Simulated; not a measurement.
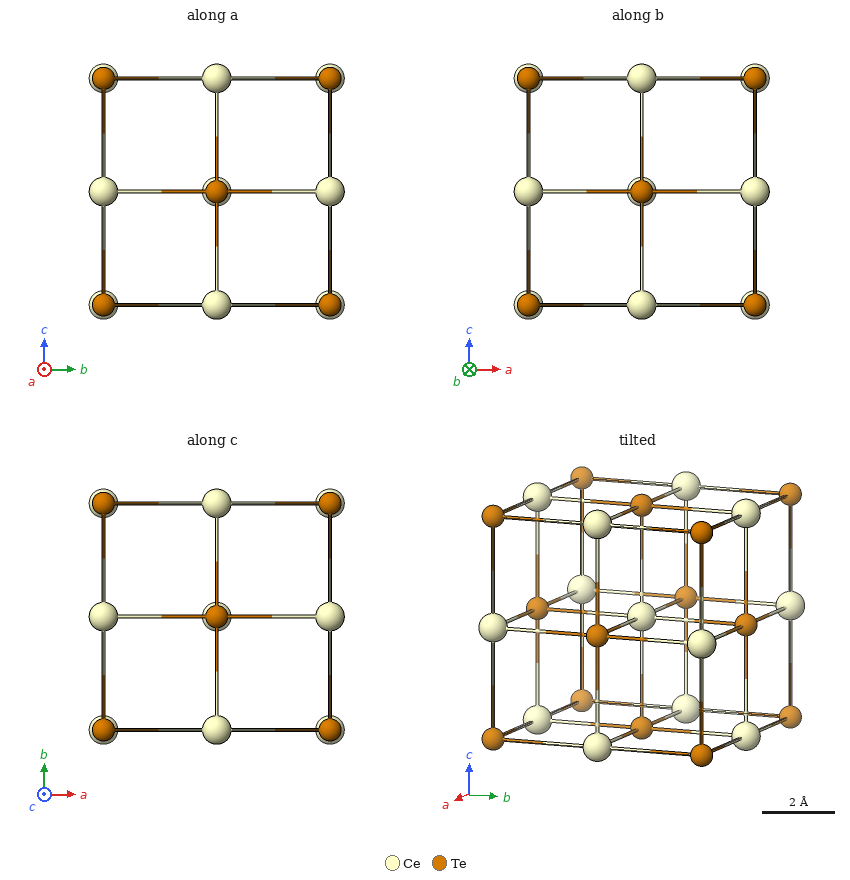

Structure drawing (ball-and-stick), viewed along the a axis, along the b axis, along the c axis and slightly off an axis. The outline marks the conventional unit cell.

Lattice parameters: a = 6.3460 Å, b = 6.3460 Å, c = 6.3460 Å, α = 90.000°, β = 90.000°, γ = 90.000°.

**Reconstruct the structure as a CIF with its space group and independent sites.**

```cif
data_structure
_symmetry_space_group_name_H-M 'F m -3 m'
_symmetry_Int_Tables_number 225
_cell_length_a 6.3460
_cell_length_b 6.3460
_cell_length_c 6.3460
_cell_angle_alpha 90.000
_cell_angle_beta 90.000
_cell_angle_gamma 90.000
_cell_volume 255.56
loop_
_atom_site_label
_atom_site_type_symbol
_atom_site_symmetry_multiplicity
_atom_site_Wyckoff_symbol
_atom_site_fract_x
_atom_site_fract_y
_atom_site_fract_z
_atom_site_occupancy
Ce1 Ce 4 b 0.5000 0.0000 0.0000 1
Te1 Te 4 a 0.0000 0.0000 0.0000 1
```

It goes back to a structure type known for this compound. Earlier steps of the study, as a rule a relaxation of our own, may have changed the cell and positions, so they can lie some per cent off the listed ones. It went into a calculation with the program.

The PBE+U single point behind this (2 atoms in its input) took 6.6 s of wall time on 4 threads of Intel Xeon Platinum 8375C (Ice Lake), with a peak memory of 0.62 GiB. The command was `dft run input.yaml --threads 4 --pin off --max-ram 9216MiB --backend cpu --events-out ev --progress --plain --runs-dir out`. The host was shared with other jobs. The program was a development build.
